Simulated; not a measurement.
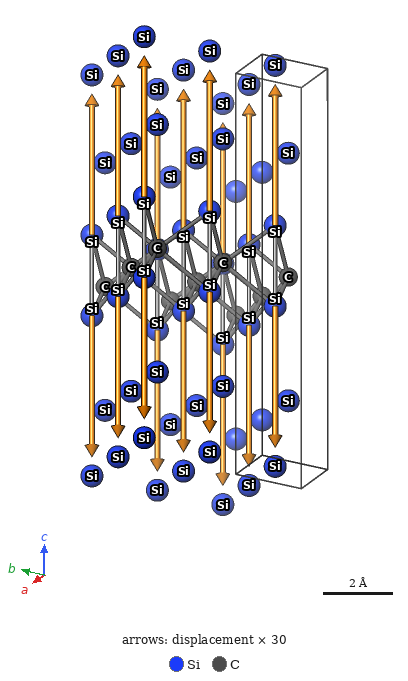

This is a relaxation of solid Si$_{5}$C (a generated structure, set up in P-6m2). The starting structure is drawn; orange arrows show the displacements (the part carried along by the change of the cell is left out), 30 times their true length.

Style: ball-and-stick. Shown: the cell of the calculation, repeated 3 × 3 × 1 with one cell outlined, from a free direction.

These are results of an electronic-structure code, DFT PBE, scalar-relativistic, plane waves, PAW, not measurements.

Input
```yaml
crystal:
  lattice:
    - [2.7720107816, 0.0, 0.0]
    - [-1.3860053908, 2.4006317564, 0.0]
    - [0.0, 0.0, 12.0458185363]
  atoms:
    - { symbol: Si, position: [0.3333333333, 0.6666666667, 0.6005728035] }
    - { symbol: Si, position: [0.3333333333, 0.6666666667, 0.0] }
    - { symbol: Si, position: [0.3333333333, 0.6666666667, 0.3994271965] }
    - { symbol: Si, position: [0.6666666667, 0.3333333333, 0.8086784392] }
    - { symbol: Si, position: [0.6666666667, 0.3333333333, 0.1913215608] }
    - { symbol: C, position: [0.6666666667, 0.3333333333, 0.5] }
basis:
  ecutwfc: 420
kpoints:
  mp_grid: { grid: [18, 18, 4] }
hamiltonian:
  xc: pbe
scf:
  occupations: { method: gaussian, width: 0.1 }
output:
  forces: true
  stress: true
  eigenvalues: true
relax:
  adjacent_minimum: "off"
  f_tol: 0.01
  max_steps: 80
  cell: { stress_tol: 0.05 }
```

Launched with:
```bash
dft run input.yaml --threads 1 --pin off --max-ram 2560MiB --backend cpu --events-out ev --progress --plain --runs-dir out
```

Which element moves most?

Silicon: up to 0.14 Å, against 0.00 Å for carbon.

Describe the change and its energy.

Over 11 accepted moves (14 points after the start) the energy falls by 35.1 meV per atom. The largest force component goes from 0.066 to 0.00021 eV/Å. Pressure: 0.08 GPa at the start and 0.01 GPa at the end. The line search rejected the trial step at point 6 of the run, counted from 0. The SCF was repeated twice at an unchanged geometry on a basis and grid sized afresh for the cell, which shifted the energy by 0.3 meV per atom at most. The largest moves relative to the cell, 0.14 Å, are those of Si1 and Si3. Si3 goes along −c. C stays in place. The volume changes by −3.7 %, with a = b 2.772 → 2.889 Å (+4.2 %), c 12.046 → 10.681 Å (−11.3 %). Some distances before and after: Si1–C6 2.007 → 2.065 Å, Si1–Si3 2.423 → 2.433 Å. Among the angles between lasting bonds that change: Si1–C6–Si3 74.2° → 72.2°. The space group stays P-6m2 (No. 187). The run took 7.4 min on 1 thread of Intel(R) Xeon(R) Processor @ 2.50GHz (Skylake/Cascade Lake) (shared host), peak memory 0.45 GiB.

Limits of the set-up: without a dispersion correction the spacing of layers or molecules that only dispersion holds together is unreliable.
